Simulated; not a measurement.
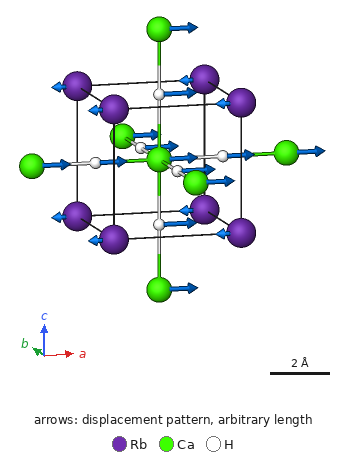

The lowest optical mode of solid RbCaH₃ (a generated structure), space group Pm-3m (No. 221), at the zone centre. The blue arrows are the displacements of the atoms (eigenvector over the root of the mass), of arbitrary overall length and sign. Style: ball-and-stick. Shown: the cell of the calculation, slightly off an axis. Only the shorter bonds are drawn.

Level of theory: DFT PBE, scalar-relativistic, plane waves, PAW.

Input
```yaml
crystal:
  lattice:
    - [4.539461999, 0.0, 0.0]
    - [0.0, 4.539461999, 0.0]
    - [0.0, 0.0, 4.539461999]
  atoms:
    - { symbol: Rb, position: [0.0, 0.0, 0.0] }
    - { symbol: Ca, position: [0.5, 0.5, 0.5] }
    - { symbol: H, position: [0.5, 0.5, 0.0] }
    - { symbol: H, position: [0.0, 0.5, 0.5] }
    - { symbol: H, position: [0.5, 0.0, 0.5] }
basis:
  ecutwfc: 420
kpoints:
  mp_grid: { grid: [6, 6, 6] }
hamiltonian:
  xc: pbe
scf:
  occupations: { method: fixed }
output:
  eigenvalues: true
phonons:
  method: dfpt
  dielectric: true
  rigid_motions: translations
  eigenvectors: true
  qmesh: [2, 2, 2]
  temperatures: { t_max: 1000, t_step: 100 }
  qpath:
    path:
      - [[0.0, 0.0, 0.0], [0.0, 0.5, 0.0], [0.5, 0.5, 0.0], [0.0, 0.0, 0.0], [0.5, 0.5, 0.5], [0.0, 0.5, 0.0]]
      - [[0.5, 0.5, 0.5], [0.5, 0.5, 0.0]]
    npoints: 8
```

Command:
```bash
dft run input.yaml --threads 1 --pin off --max-ram 2560MiB --backend cpu --events-out ev --progress --plain --runs-dir out
```

Frequencies are those without the non-analytic (LO–TO) term.

Is the structure stable against all modes at this point?

Yes: this softest mode has a real frequency, and so have all others here. That speaks for this wave vector alone: the rest of the zone isn't judged here. This is the T₁u mode (triply degenerate; one member of the set is drawn) at 98 cm⁻¹, the lowest optical level, infrared-active by symmetry. All motion is along a; the kinetic energy is shared as Ca 61 %, Rb 34 %, H 5 %. Its infrared intensity is 3.7 (D/Å)²/amu for the set.

Timing: the PBE phonon run behind this took 3.5 min of wall time on one thread of Arm Neoverse V1, with a peak memory of 0.78 GiB. The host was shared, so the time is rough. The program was a development build.
